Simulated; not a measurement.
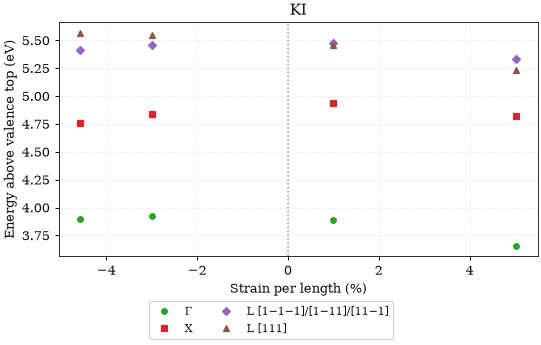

Lowest conduction level at each named k point, counted from the valence-band top at Γ. One run is left out (dotted line).

System: rocksalt KI, space group Fm-3m, 2 atoms in the primitive cell, relaxed with r2SCAN; unstrained, cubic a = 7.089 Å. The cell is strained biaxially in the (111) plane; the length along [111] is relaxed again with r2SCAN. Points keep the names of the unstrained cell; those that the strain makes unlike carry their directions on the cubic axes x, y, z. Method: PBE, built-in PAW set, no spin polarisation, no spin-orbit coupling, 6×6×6 k mesh, 420 eV cutoff, Fermi-Dirac smearing of 0.02 eV.

| strain | Γ (eV) | X (eV) | L [1−1−1]/[1−11]/[11−1] (eV) | L [111] (eV) |
| --- | --- | --- | --- | --- |
| −4.57 % | 3.90 | 4.76 | 5.42 | 5.57 |
| −3 % | 3.93 | 4.84 | 5.46 | 5.55 |
| +1 % | 3.89 | 4.94 | 5.48 | 5.46 |
| +5.03 % | 3.66 | 4.82 | 5.33 | 5.23 |

Q: What does the missing run, at 0 %, give?

A: Fits through the other points give 3.91 eV at Γ, 4.93 eV at X, 5.49 eV at L [1−1−1]/[1−11]/[11−1] and 5.49 eV at L [111] (parabolas). The run itself gives 3.94, 4.96, 5.52 and 5.52 eV, within 0.03 eV of the estimates.

Q: How does the strain split the L points of the conduction band?

A: Unstrained, the L points are equivalent. At +5.03 % the lowest conduction level is 5.23 eV at L [111] and 5.33 eV at L [1−1−1]/[1−11]/[11−1] above the valence top, a splitting of 0.10 eV, which isn't proportional to the strain.

The strain splits the threefold valence top at Γ, and levels count from its highest part. Spin-orbit coupling is left out, which matters for I. LDA, GGA and most meta-GGA functionals understate gaps.

Time and hardware: 5 timed runs behind this (PBE single point; inputs of 2 atoms) took 1.2 to 3.8 s of wall time each (median 1.8 s), on 2 to 4 threads of AMD EPYC (Zen 3) or Intel Xeon Platinum 8259CL (Skylake/Cascade Lake), where recorded. Launch command of the longest: `dft run input.yaml --threads 2 --pin off --max-ram 2211MiB --backend cpu --events-out ev --progress --plain --runs-dir out`. Some hosts were shared with other jobs. The program was a development build.
